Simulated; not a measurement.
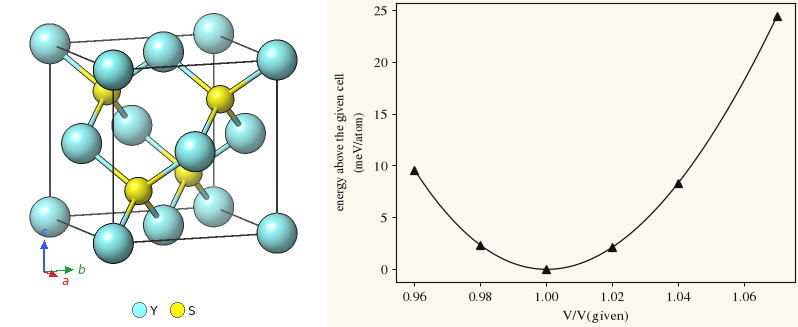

Plotted: energy above the given cell against V/V(given) for YS, space group F-43m (No. 216) (cell built by us, not taken from a database). The conventional cell is drawn beside the plot.

Starting cell:
```cif
data_structure
_symmetry_space_group_name_H-M 'P 1'
_symmetry_Int_Tables_number 1
_cell_length_a 4.3217
_cell_length_b 4.3217
_cell_length_c 4.3217
_cell_angle_alpha 60.000
_cell_angle_beta 60.000
_cell_angle_gamma 60.000
_cell_volume 57.08
loop_
_atom_site_label
_atom_site_type_symbol
_atom_site_fract_x
_atom_site_fract_y
_atom_site_fract_z
_atom_site_occupancy
Y1 Y 0.00000 0.00000 0.00000 1
S1 S 0.25000 0.25000 0.25000 1
```

Calculation: plane-wave density functional theory, PAW datasets, Gaussian smearing 0.05 eV: equation of state, the given cell scaled in volume with shape and atoms relaxed at each volume (as far as symmetry leaves them free); third-order Birch-Murnaghan fit. Level: r2SCAN, no spin polarisation.

| setting | value |
| --- | --- |
| PAW set | soft_2 |
| wave cutoff | 500 eV |
| k mesh | 10×10×10 |

V(given) is 28.54 Å³/atom.

This calculation gives: equilibrium volume 28.54 Å³/atom and bulk modulus 62.7 GPa.

Now S is replaced by Te on all its sites, which gives YTe in the same structure. The second calculation uses k mesh 8×8×8. Predict the effect.

The equilibrium volume rises from 28.54 to 40.18 Å³/atom (+41 %) and the bulk modulus falls from 62.7 to 43.4 GPa (−31 %).

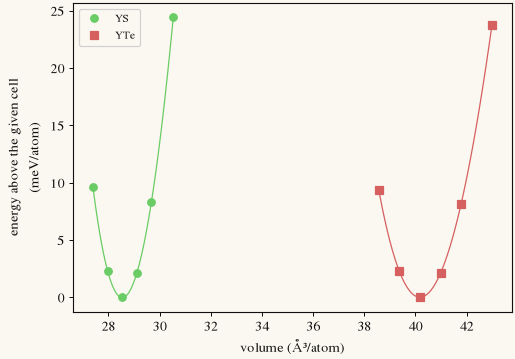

The two results together.

V0 and the bulk modulus come from third-order Birch–Murnaghan fits.

Timing: 12 of the runs behind this (r2SCAN single point; inputs of 2 atoms) took 4.1 to 33 s of wall time each (median 5.3 s), on 2 threads of Arm Neoverse V1 or Arm Neoverse V2. Launch command: `dft run input.yaml --threads 2 --pin off --max-ram 2662MiB --backend cpu --events-out ev --progress --plain --runs-dir out`. The hosts were shared, so the times are rough. The program was a development build.
